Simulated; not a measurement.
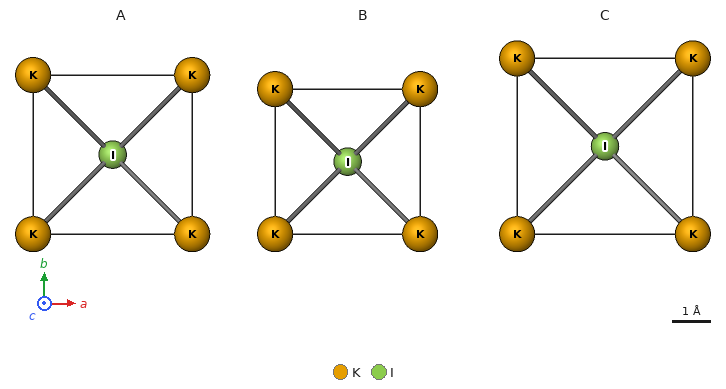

3 geometries from one relaxation of crystalline KI2 (a generated structure, set up in P4/mmm), in shuffled order. The picture is a ball-and-stick view of the cell of the calculation, seen along the c axis.

Level of theory: DFT PBE, scalar-relativistic, plane waves, PAW. Settings: plane-wave cutoff 420 eV; k-point mesh 12 × 12 × 6; occupations gaussian; smearing width 0.1 eV; no spin polarisation; cell and atoms relaxed; force threshold 0.01 eV/Å; at most 80 steps.

Order the frames from highest to lowest energy.

B, A, C. They are steps 0, 2, 12, at +0.986 eV per cell of the calculation, +0.340 eV per cell of the calculation relative to the last. Over 9 accepted moves (12 points after the start) the energy falls by 0.986 eV per cell of the calculation. Largest force component: 0.16 eV/Å at the start, 0.00098 eV/Å at the end. Pressure: 3.41 GPa at the start and 0.00 GPa at the end. The line search rejected the trial step at point 4 of the run, counted from 0. At 2 points the geometry stayed and the basis and grid were re-selected for the new cell (energy shift of 37.0 meV per cell of the calculation at most each time). The largest moves relative to the cell, 0.12 Å, are those of I atoms. K stays in place. The volume changes by +28.5 %, with a = b 3.892 → 4.716 Å (+21.2 %), c 7.436 → 6.506 Å (−12.5 %). Some distances before and after: I–I 4.015 → 3.279 Å, I–K 3.407 → 3.716 Å, I–I 3.420 → 3.227 Å. Bond angles that change, for instance: K–I–K 107.8° → 127.6°, K–I–I 126.1° → 116.2°, K–I–K 69.7° → 78.8°. The space group stays P4/mmm (No. 123).

Limits of the set-up: an odd number of electrons was run without spin polarisation, which fails if the electron would localise.

The PBE cell relaxation behind this (3 atoms in its input) took 5.1 min (wall time) on one thread of Arm Neoverse V1, with a peak memory of 0.62 GiB. Launch command: `dft run input.yaml --threads 1 --pin off --max-ram 2560MiB --backend cpu --events-out ev --progress --plain --runs-dir out`. The host was shared, and the program was a development build.
